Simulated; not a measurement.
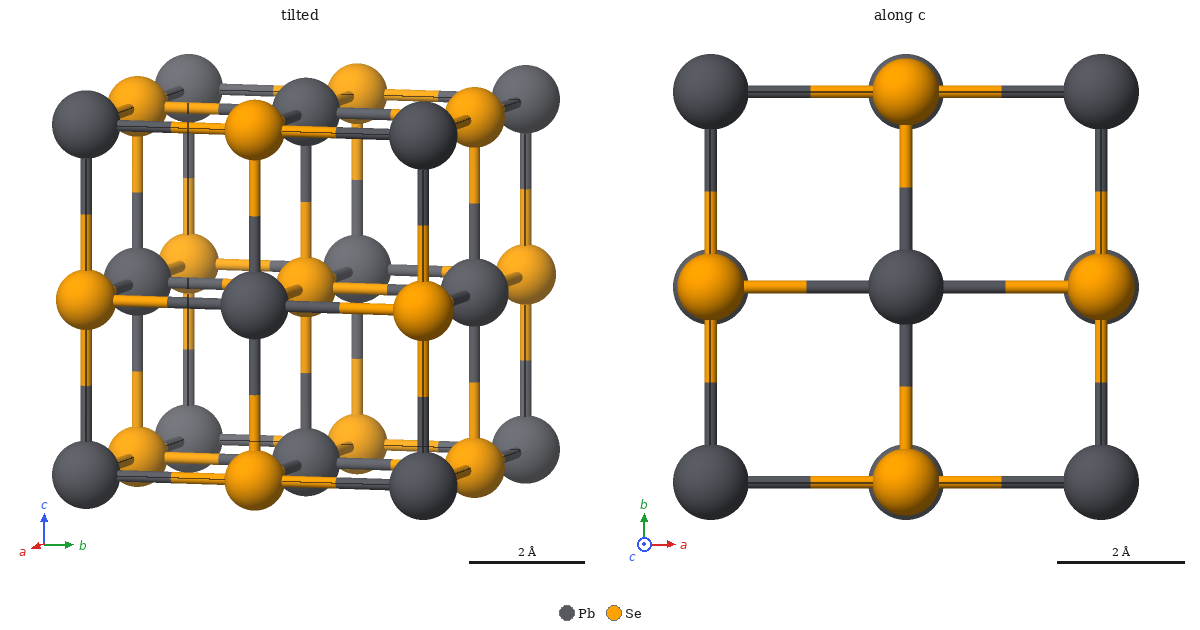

Ball-and-stick model, viewed slightly off an axis and along the c axis. One conventional unit cell is framed, with atoms on its boundary repeated.

PbSe, rock salt (NaCl type), space group Fm-3m (No. 225), a = 6.177 Å, b = 6.177 Å, c = 6.177 Å, α = 90.00°, β = 90.00°, γ = 90.00°. It goes back to a structure type filled with these elements by a generator (whether the compound takes this form wasn't checked). Earlier steps of the study, as a rule a relaxation of our own, may have changed the cell and positions, so they can lie some per cent off the listed ones. It was run through an electronic-structure code as a DFT input.

This one geometry was computed with an electronic-structure code (DFT, plane waves, PAW) at three levels of theory: r2SCAN, HSE06 and PBE. It was relaxed beforehand with r2SCAN.

**How does the band gap change with the level of theory?**

PBE: a gap of 0.37 eV, direct; r2SCAN: a gap of 0.66 eV, direct; HSE06: a gap of 0.79 eV, direct.

**Collect the results in a table.**

| level | cutoff (eV) | k-mesh of the run's cell | gap (eV) | pressure (GPa) |
| --- | --- | --- | --- | --- |
| r2SCAN | 500 | 8×8×8 | 0.66 | 0.0 |
| HSE06 | 420 | 6×6×6 | 0.79 | -0.2 |
| PBE | 420 | 8×8×8 | 0.37 | 0.9 |

Gaps are taken on the k-mesh, the band path or extra points of each run.

Wall-clock times with 2 atoms in the input: PBE single point, 0.71 s; r2SCAN single point, 1.7 s; HSE06 single point, 39 s. They ran on 4 threads of Arm Neoverse V2. Launch command: `dft run input.yaml --threads 4 --pin off --max-ram 4608MiB --backend cpu --events-out ev --progress --plain --runs-dir out`. This isn't a like-for-like benchmark. The hosts were shared, and the program was a development build.
